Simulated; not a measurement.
# SnO: what the fields show

```yaml
crystal:
  lattice:
    - [3.17820, -3.17820, 0.00000]
    - [0.00000, 3.17820, -3.17820]
    - [2.94637, 2.94637, 2.94637]
  atoms:
    - { symbol: Sn, position: [0.00000, 0.00000, 0.00000] }
    - { symbol: Sn, position: [0.66667, 0.33333, 0.33333] }
    - { symbol: Sn, position: [0.33333, 0.66667, 0.66667] }
    - { symbol: O, position: [0.33333, 0.66667, 0.16667] }
    - { symbol: O, position: [0.00000, 0.00000, 0.50000] }
    - { symbol: O, position: [0.66667, 0.33333, 0.83333] }
```

Space group R-3m; started from the CsCl prototype, which need not be the ambient phase; changed on purpose from its base cell (epitaxial 111 strain +2.4%); computed pressure about 4 GPa in this cell.

All numbers below come from DFT, PBE, plane waves, PAW.

Core electrons are frozen (PAW), and the valence fields are smoothed inside the atomic spheres.

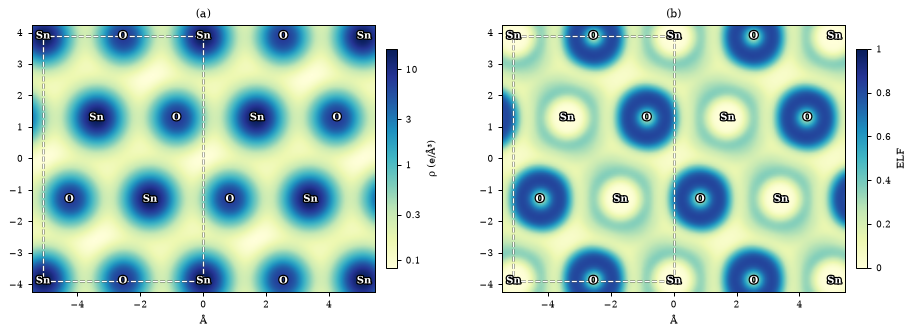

Figure 1. (a) valence pseudo-density; (b) ELF on the (110) plane of the conventional cell.

Q: Read the bonding off the picture.

A:
- The plane passes through Sn and O nuclei.
- Sn–O (2.55 Å): ρ at the midpoint is about 0.27 e/Å³; the ELF is about 0.20 at the midpoint: no shared electron pair shows on this line.
- Between the atoms the lowest density in this plane is 0.08 e/Å³.

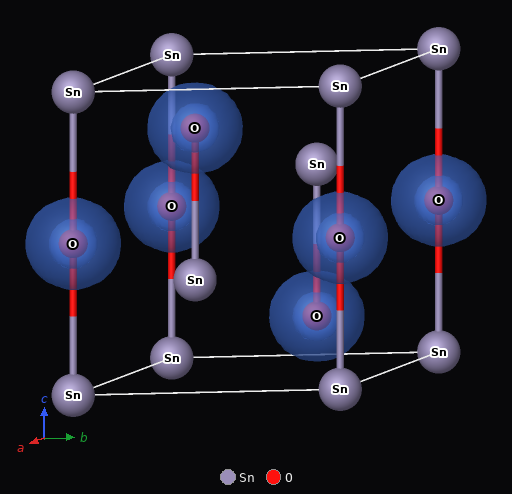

Figure 2. Isosurface of the ELF at 0.75 (blue), seen slightly off an axis. Only the valence region is drawn (cores and ρ < 0.01 e/Å³ removed). Sticks mark near contacts.

Q: Identify the bonds, lone pairs and shells in this picture.

A: At this value the surface marks out three regions wrapped around O (the valence shell of each), counted in one cell of 6 atoms. Any copies at cell faces, edges or corners count once.

Timing: the PBE single point behind this (2 atoms in its input) took 2.5 s (wall time) on 4 threads (processor not recorded). Launch command: `dft run input.yaml --threads 4 --pin off --max-ram 3686MiB --backend cpu --events-out ev --progress --plain --runs-dir out`. The program was a development build.
